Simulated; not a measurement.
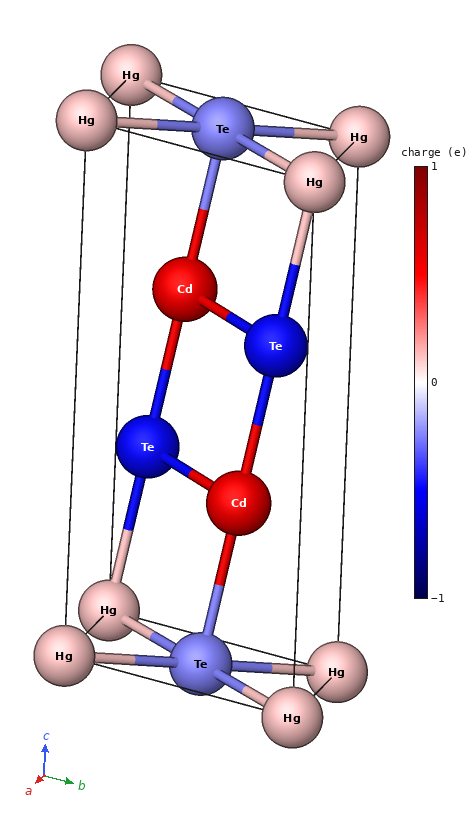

View slightly off an axis, drawn as a ball-and-stick model. One cell (the run's own, in a reduced setting) is framed, with atoms on its boundary repeated. The atoms of this Cd₂HgTe₃ cell are coloured by their Bader charge.

Calculation details: DFT PBE, scalar-relativistic, plane waves, PAW; a 420 eV plane-wave basis, k-points about 0.17 Å⁻¹ apart, Gaussian smearing of 0.1 eV, no spin polarisation.

### Interpret the colouring.

Most positive: Cd; most negative: Te. Charges: about Cd +0.5 e; Hg +0.1 e; Te -0.5 to -0.2 e.

The structure comes from a structure type filled with these elements by a generator (whether the compound takes this form wasn't checked). Earlier steps of the study, as a rule a relaxation of our own, may have changed the cell and positions, so they can lie some per cent off the listed ones. The program was used for an electronic-structure calculation on it.

Cost: the PBE single point behind this (6 atoms in its input) took 11 min on one thread of Intel Xeon at 2.5 GHz (Skylake/Cascade Lake), with a peak memory of 2.2 GiB. The host was shared with other jobs. The program was a development build.
